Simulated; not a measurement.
Consider LiScS$_{2}$.

```cif
data_structure
_symmetry_space_group_name_H-M 'P 1'
_symmetry_Int_Tables_number 1
_cell_length_a 6.3919
_cell_length_b 3.7457
_cell_length_c 6.4393
_cell_angle_alpha 90.000
_cell_angle_beta 109.322
_cell_angle_gamma 90.000
_cell_volume 145.49
loop_
_atom_site_label
_atom_site_type_symbol
_atom_site_fract_x
_atom_site_fract_y
_atom_site_fract_z
_atom_site_occupancy
Li1 Li 0.50000 0.50000 0.00000 1
Li2 Li 0.00000 0.00000 0.00000 1
Sc1 Sc 0.00000 0.50000 0.50000 1
Sc2 Sc 0.50000 0.00000 0.50000 1
S1 S 0.25454 0.50000 0.26146 1
S2 S 0.75454 0.00000 0.26146 1
S3 S 0.74546 0.50000 0.73854 1
S4 S 0.24546 0.00000 0.73854 1
```

Space group C2/m; started from the I-III-VI2 or I-V-VI2 ordering on rocksalt lattice prototype, which need not be the ambient phase; changed on purpose from its base cell (uniaxial x strain +1.5%).

Theory: DFT, r2SCAN, plane waves, PAW.

**Predict the valence pseudo-density and electron localisation function between the atoms.**

Sc–S (2.58 Å): the density is about 0.35 e/Å³ at the midpoint; the ELF peaks at about 0.85 in the valence shell of S, 0.9 Å from its nucleus, and is about 0.45 at the midpoint.
Li–S (2.65 Å): ρ at the midpoint is about 0.2 e/Å³; the ELF peaks at about 0.85 in the valence shell of S, 0.9 Å from its nucleus, and falls to about 0 next to Li (an ionic contact with no shared pair).

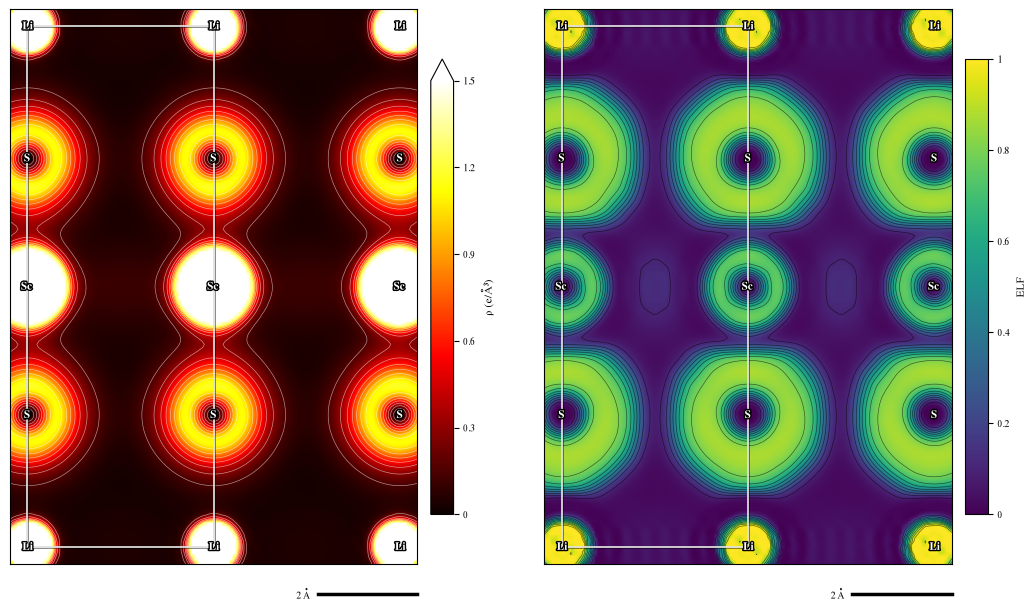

Computed valence pseudo-density and electron localisation function on the (101) plane of the conventional cell, in this order. 

Core electrons are frozen (PAW), and the valence fields are smoothed inside the atomic spheres.

Cost: the r2SCAN single point behind this (4 atoms in its input) took 33 s on 2 threads (processor not recorded). Command: `dft run input.yaml --threads 2 --pin off --max-ram 2211MiB --backend cpu --events-out ev --progress --plain --runs-dir out`. The program was a development build.
